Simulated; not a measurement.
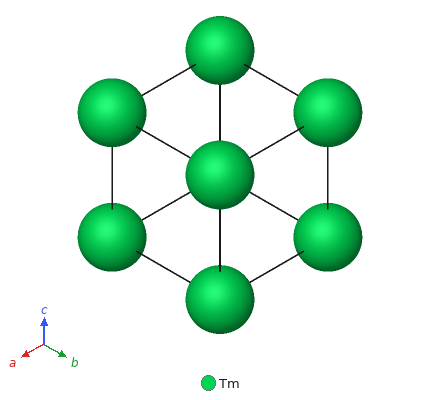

The structure, seen along [111]; the drawing may span several cells.

Structure (in its standard cell), the input geometry of an electronic-structure calculation (not necessarily at equilibrium); the starting structure was generated, so it need not be a known form of this composition:

```cif
data_structure
_symmetry_space_group_name_H-M 'P 1'
_symmetry_Int_Tables_number 1
_cell_length_a 4.0799
_cell_length_b 4.0799
_cell_length_c 4.0799
_cell_angle_alpha 90.000
_cell_angle_beta 90.000
_cell_angle_gamma 90.000
_cell_volume 67.91
loop_
_atom_site_label
_atom_site_type_symbol
_atom_site_fract_x
_atom_site_fract_y
_atom_site_fract_z
_atom_site_occupancy
Tm1 Tm 0.00000 0.00000 0.00000 1
Tm2 Tm 0.50000 0.50000 0.50000 1
```

Question: What does the kinematic electron diffraction pattern along [111] look like at 300 kV (B = 0.5 Å²)?

Answer: The spots form a hexagonal net with both shortest vectors at d = 2.88 Å, 60.0° apart. They are -1 1 0 and -1 0 1. The pattern has symmetry 6mm. No reflection of this zone is absent.

Strongest reflections with d > 0.89 Å, one of each family (|F|² from tabulated Gaussian fits of the electron scattering factors, times a small damping for the curvature of the Ewald sphere):

| hkl | d (Å) | I (strongest = 100) |
| --- | --- | --- |
| 1 0 -1 | 2.885 | 100 |
| 2 -1 -1 | 1.666 | 41 |
| 2 0 -2 | 1.442 | 31 |
| 3 -1 -2 | 1.090 | 16 |
| 3 0 -3 | 0.962 | 11 |

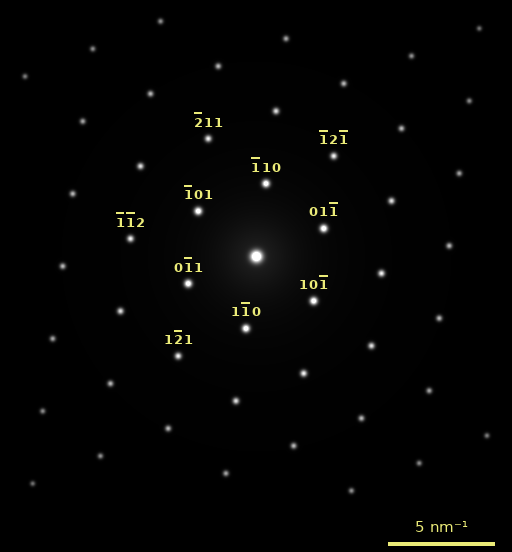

Calculated pattern, seen from the source side with [111] pointing towards the source.

Cost: the r2SCAN single point behind this took 39 s on 2 threads (processor not recorded). The program was a development build.
